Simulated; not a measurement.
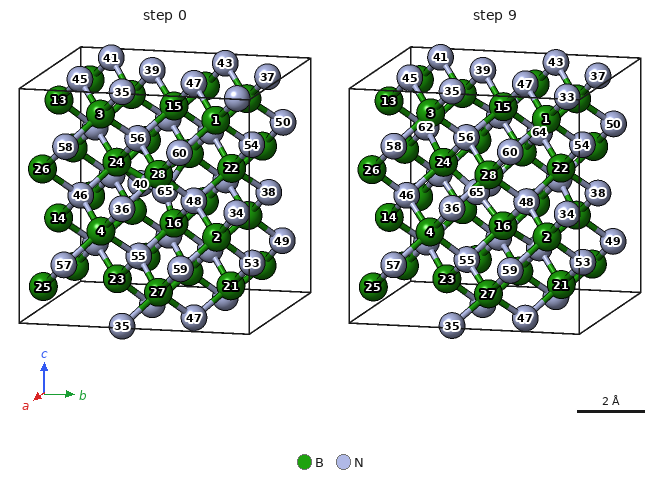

The structure of a defect cell of composition B₃₂N₃₃ (cell charge −1) before (left) and after (right) a relaxation, at one scale.

Style: ball-and-stick. Shown: the cell of the calculation (origin shifted), slightly off an axis.

These are results of DFT, PBEsol, PAW, plane waves, not measurements. (plane-wave cutoff 420 eV; k-point mesh 1 × 1 × 1; mesh shifted by (0.25, 0.25, 0.25); no spin polarisation; atoms relaxed in a fixed cell; force threshold 0.03 eV/Å; at most 80 steps)

**What changed between the two?**

The largest moves, 0.55 Å, are those of N atoms. By element the largest moves are N 0.55 Å, B 0.24 Å. The lattice vectors keep their values. Some distances before and after: N–N 1.776 → 2.256 Å, B–N 1.747 → 2.219 Å, N–N 1.800 → 2.264 Å, B–N 1.757 → 2.200 Å. Among the angles between lasting bonds that change: B–N–N 64.2° → 110.6°, B–N–N 65.8° → 109.0°, N–B–N 119.9° → 99.6°. The energy falls by 16.059 eV per cell of the calculation in 8 accepted moves (9 points after the start). Largest force component: 40 eV/Å at the start, 0.027 eV/Å at the end. The line search rejected the trial step at point 7 of the run, counted from 0.

Limits of the set-up: the periodic images lie only 7.2 Å apart, so the values are limited by the cell's size; the cell is charged, on a uniform background, and energies carry no finite-size correction.

Timing: the PBEsol relaxation behind this (65 atoms in its input) needed 5.1 s on one NVIDIA GB200 GPU, with 8 threads of Arm Neoverse V2. Launch command: `dft run in.yaml --threads 8 --pin off --max-ram 118750MiB --runs-dir r --events-out ev --progress --plain --backend cuda --devices 0, --max-vram 170GiB`. The host was shared, so the time is rough. The program was a development build.
